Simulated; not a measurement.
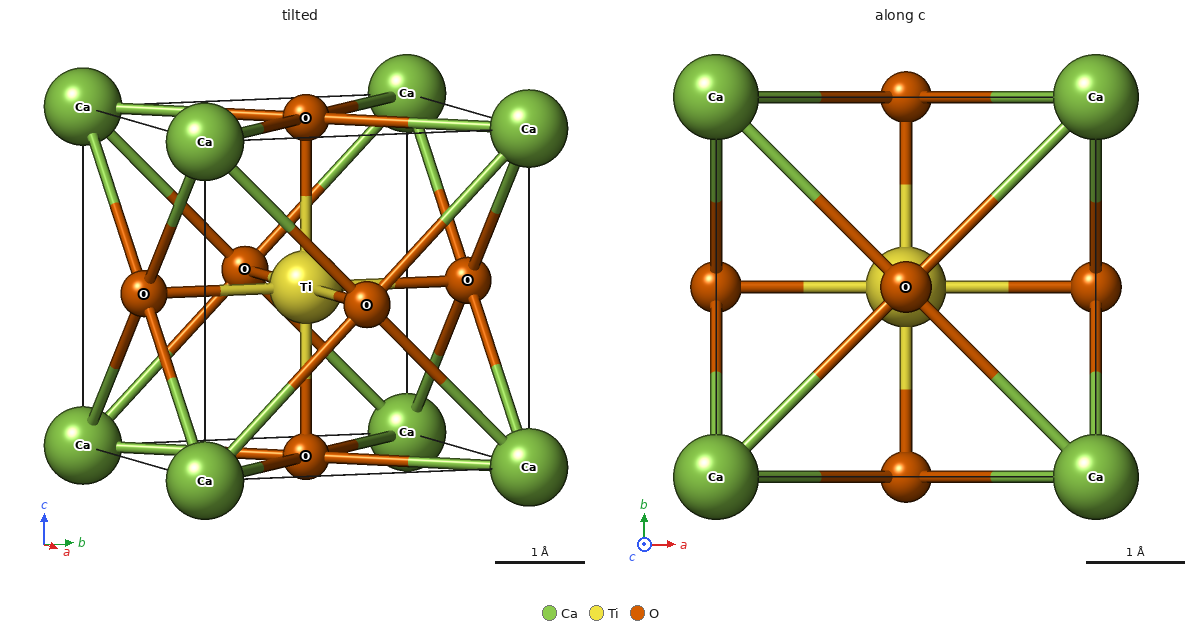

We look at a ball-and-stick model of the crystal slightly off an axis and along the c axis. The parallelepiped is the unit cell.

CaTiO3, a = 3.891 Å, b = 3.891 Å, c = 3.831 Å, α = 90.00°, β = 90.00°, γ = 90.00°. Strictly the space group is P4/mmm (No. 123, within 0.01 Å). It is a distorted form of a primitive cubic structure, space group Pm-3m (No. 221) within 0.25 Å: cubic perovskite. Provenance: a structure type filled with these elements by a generator (whether the compound takes this form wasn't checked). The cell was then strained or its atoms displaced on purpose. The program was used for an electronic-structure calculation on it.

This one geometry was computed with an electronic-structure code (DFT, plane waves, PAW) at three levels of theory: HSE06, r2SCAN and PBE. It was relaxed with r2SCAN and then strained.

Question: Which level gives the highest pressure at this volume, and what does that say about its equilibrium volume?

Answer: Highest: PBE (1.7 GPa), which points to the largest equilibrium volume. Lowest, with the smallest volume: HSE06 (-4.0 GPa). Levels within 0.5 GPa of each other can't be told apart.

Question: How does the band gap change with the level of theory?

Answer: PBE: a gap of 1.88 eV, indirect; r2SCAN: a gap of 2.27 eV, indirect; HSE06: a gap of 3.34 eV, indirect.

Question: Collect the results in a table.

Answer:
| level | cutoff (eV) | k-mesh of the run's cell | gap (eV) | pressure (GPa) |
| --- | --- | --- | --- | --- |
| HSE06 | 420 | 4×4×4 | 3.34 | -4.0 |
| r2SCAN | 500 | 6×6×6 | 2.27 | -2.6 |
| PBE | 420 | 6×6×6 | 1.88 | 1.7 |

Gaps are taken on the k-mesh, the band path or extra points of each run.

Wall-clock times with 5 atoms in the input: PBE single point, 1.7 s on 2 threads; r2SCAN single point, 4.3 s on 2 threads; HSE06 single point, 30 s on one NVIDIA H100 GPU, with 2 threads. They ran on 2 threads of AMD EPYC 7R13 (Zen 3), plus one NVIDIA H100 GPU for one of the runs. This isn't a like-for-like benchmark. The hosts were shared, and the program was a development build.
